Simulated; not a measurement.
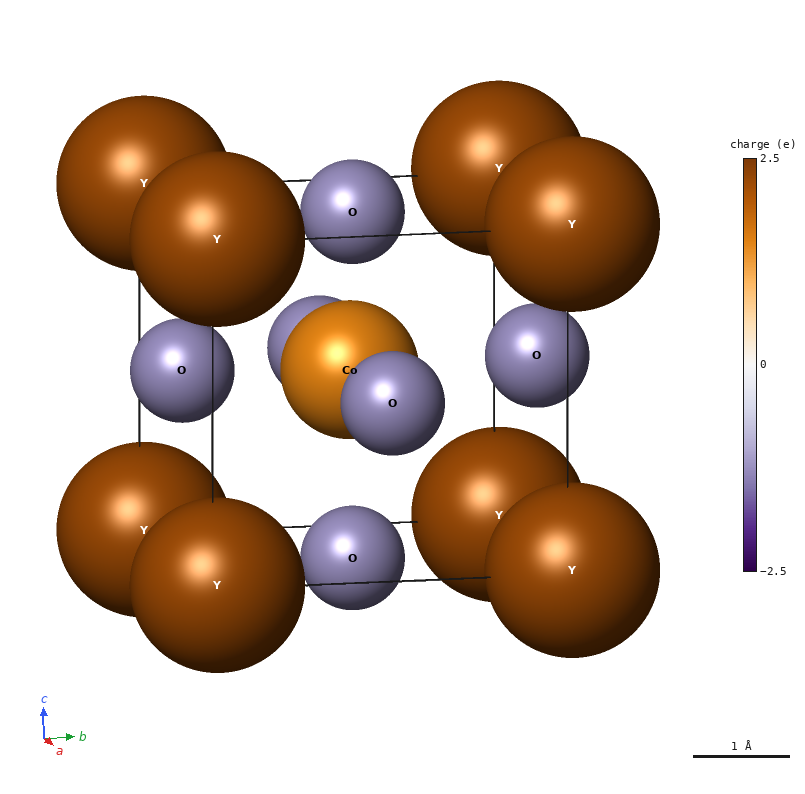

This spheres-only model is shown slightly off an axis. The lines enclose the simulation cell; boundary atoms appear with their images. The atoms of this YCoO₃ cell are coloured by their Bader charge.

Level of theory and settings: DFT, PAW plane waves, r2SCAN, wavefunction cutoff 500 eV, a 5×5×5 grid in reciprocal space, Fermi-Dirac smearing of 0.032 eV, no spin polarisation (a spin-restricted run, not always the ground state).

> Which atoms are positive and which negative?

Most positive: Y; most negative: O. Charges: about Y +2.2 e; Co +1.5 e; O -1.3 to -1.2 e.

The picture shows a generated cell, made by substituting some atoms of a known structure, with the atoms shaken; the geometry isn't optimised. It went into a calculation with the program.

At this level of theory the cell isn't at rest (force components up to 4.2 eV/Å), so its distances can differ from those at equilibrium, the more so the softer the solid.

Timing: the run behind this (5 atoms in its input) needed 36 s of wall time on 2 threads (processor not recorded). The program was a development build.
